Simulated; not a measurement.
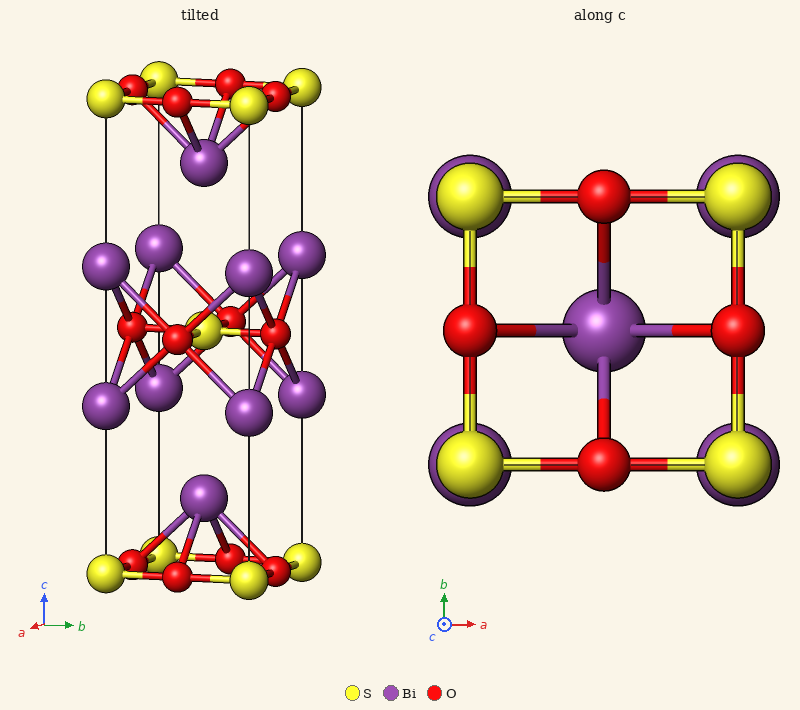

We look at a ball-and-stick model of the crystal slightly off an axis and along the c axis. Atoms at the boundary of the conventional unit cell (the box) are drawn once for each face, edge or corner they touch. Cell: a = 3.85 Å, b = 3.85 Å, c = 12.09 Å, α = 90.00°, β = 90.00°, γ = 90.00°.

Provenance: a generated cell, made by putting these elements into a known structure type (the compound may or may not exist in this form); not relaxed. A calculation with the program used it as input.

**In words:**

Formula: Bi2SO2. Its lattice is body-centred tetragonal, its space group I4/mmm (No. 139). Atoms per cell: 10 (4 Bi, 2 S, 4 O). Counting atoms within bonding range gives coordination numbers of Bi 4, S 4 and O 6.

Results below were computed with an electronic-structure code, DFT, PAW plane waves, PBEsol, spin-orbit; the settings were 420 eV cutoff, k-points about 0.21 Å⁻¹ apart, Fermi-Dirac smearing of 0.1 eV, no moments seeded, so the run stays non-magnetic, spinor wavefunctions.

**Metal or not?**

No gap: in this calculation bands cross the Fermi level.

**What are the atomic charges by Bader's partition?**

Bi +0.66 e; S +0.67 e; O -1.00 e.

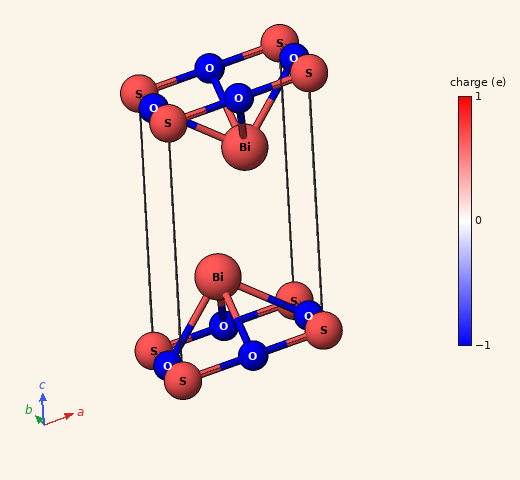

The atoms coloured by those charges. The run's cell of 5 atoms is drawn, so axes and origin can differ from the first picture.

**Does the calculation find this structure at rest?**

No. The largest force is 1.90 eV/Å, on Bi. The pressure is 5.4 GPa, so the cell would expand.

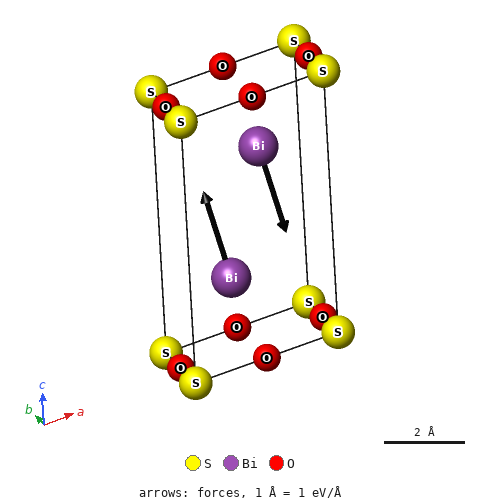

The forces as arrows. The run's cell of 5 atoms is drawn, so axes and origin can differ from the first picture.

Cost: the run behind this (5 atoms in its input) took 90 s on 2 threads (processor not recorded). The program was a development build.
